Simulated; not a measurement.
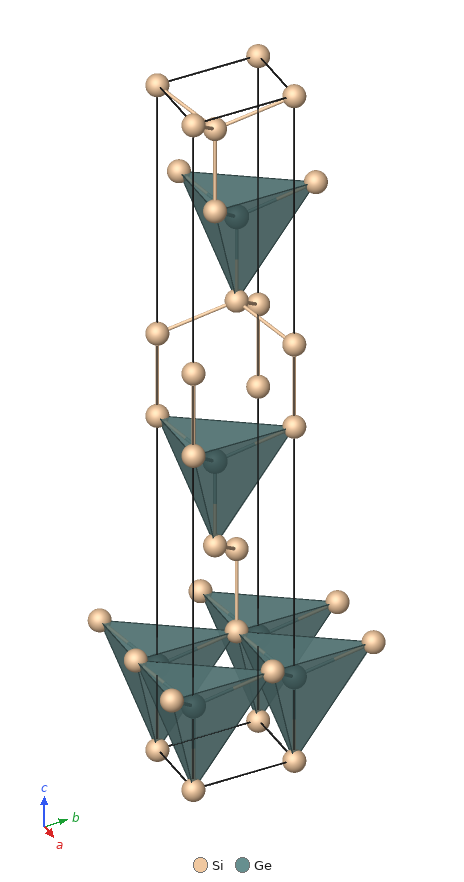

Shown here is a polyhedral view of the crystal, taken slightly off an axis. Atoms at the boundary of the conventional unit cell (the box) are drawn once for each face, edge or corner they touch. A few atoms beyond the faces are included.

Si₃Ge, space group R3m (No. 160), a = 3.89 Å, b = 3.89 Å, c = 19.02 Å, α = 90.00°, β = 90.00°, γ = 120.00°.

Computational set-up: unnamed code, difference of finished runs, DFT, r2SCAN, plane waves, PAW, E_cut = 500 eV.

Predict the gap.

A semiconductor at this level, with a gap of 0.72 eV.

It goes back to a structure type filled with these elements by a generator (whether the compound takes this form wasn't checked). Earlier steps of the study may have refined or changed the cell and positions. It went into a calculation with the program.
